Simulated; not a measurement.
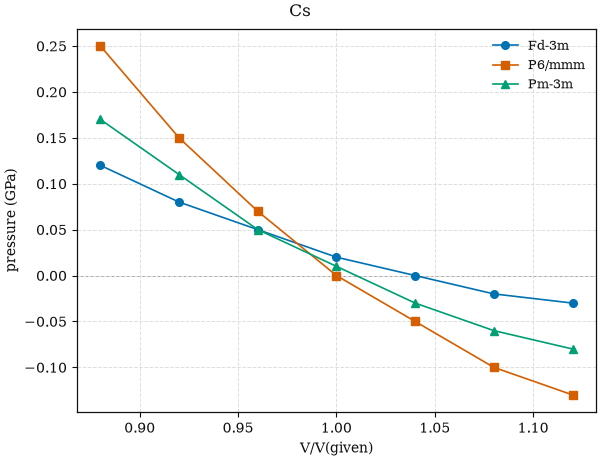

How it was computed, with an electronic-structure code: plane-wave DFT, scalar-relativistic PAW made under PBE with cores redone for the functional, no dispersion; the given relaxed cell is scaled uniformly, energy at zero smearing counts from the unscaled cell, pressure at the given Fermi-Dirac smearing is positive in compression. Level: BLYP, no spin polarisation.

- wave cutoff: 420 eV
- smearing width: 0.1 eV

Figure. Pressure against V/V(given), with one curve for each structure, for Cs.

Settings that differ: Fd-3m: k mesh 5×5×5; P6/mmm: k mesh 5×5×7; Pm-3m: k mesh 7×7×7; V(given) differs: Fd-3m 219.99 Å³/atom, P6/mmm 126.08 Å³/atom, Pm-3m 146.88 Å³/atom.

The fitted equilibrium volumes, smallest first, are P6/mmm 126.1, Pm-3m 146.5, Fd-3m 224.6 Å³/atom. The fitted bulk moduli, smallest first, are Fd-3m 0.56, Pm-3m 1.07, P6/mmm 1.55 GPa. For Fd-3m, the pressure falls from 0.12 GPa at V/V(given) 0.88 to −0.03 GPa at 1.12, and changes sign near 1.04. For P6/mmm, the pressure falls from 0.25 GPa at V/V(given) 0.88 to −0.13 GPa at 1.12, and changes sign near 1.00. For Pm-3m, the pressure falls from 0.17 GPa at V/V(given) 0.88 to −0.08 GPa at 1.12, and changes sign near 1.01.

Cost: 21 timed runs behind this (BLYP equation of state) took 0.95 to 6.3 s of wall time each (median 1.4 s), on 2 threads (processor not recorded). The program was a development build.
